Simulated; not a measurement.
System: LiMgSnAu.

```
Li Mg Sn Au
1.0
     5.05730    0.00000    0.00000
     0.00000    5.05730    0.00000
     0.00000    0.00000    6.01830
Li Mg Sn Au
2 2 2 2
Cartesian
  0.0000 0.0000 3.0092
  2.5286 2.5286 3.0092
  2.5286 0.0000 1.3214
  0.0000 2.5286 4.6969
  2.5286 0.0000 4.3558
  0.0000 2.5286 1.6625
  0.0000 0.0000 0.0000
  2.5286 2.5286 0.0000
```

Space group P4/nmm; started from the LaNiPO_129 prototype, which need not be the ambient phase.

Level of theory: DFT PBE, scalar-relativistic, plane waves, PAW.

Predict the valence pseudo-density and electron localisation function between the atoms.

Mg–Au (2.85 Å): the density is about 0.22 e/Å³ at the midpoint, with its minimum of 0.14 e/Å³ about 1.1 Å from Mg; the ELF is about 0.40 at the midpoint.
Li–Sn (2.86 Å): ρ at the midpoint is about 0.17 e/Å³; the ELF reaches about 0.50 near the midpoint.
Li–Au (3.01 Å): ρ is about 0.16 e/Å³ halfway, with its minimum of 0.08 e/Å³ about 1.1 Å from Li; the ELF is about 0.35 at the midpoint.
Sn–Au (3.03 Å): ρ is about 0.24 e/Å³ halfway; the ELF is about 0.30 at the midpoint; no localised pair shows between them.

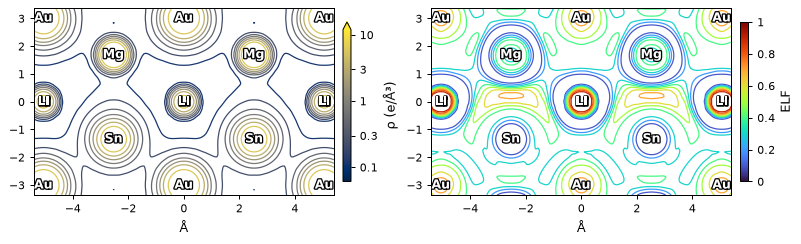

Computed valence pseudo-density and electron localisation function on the (010) plane of the conventional cell, in this order. 

In a PAW calculation such maps are meaningful between the atoms, not at the nuclei.

The PBE cell relaxation behind this (8 atoms in its input) took 11 min of wall time on one thread of Arm Neoverse V1, with a peak memory of 0.68 GiB. Launch command: `dft run input.yaml --threads 1 --pin off --max-ram 2560MiB --backend cpu --events-out ev --progress --plain --runs-dir out`. The host was shared with other jobs. The program was a development build.
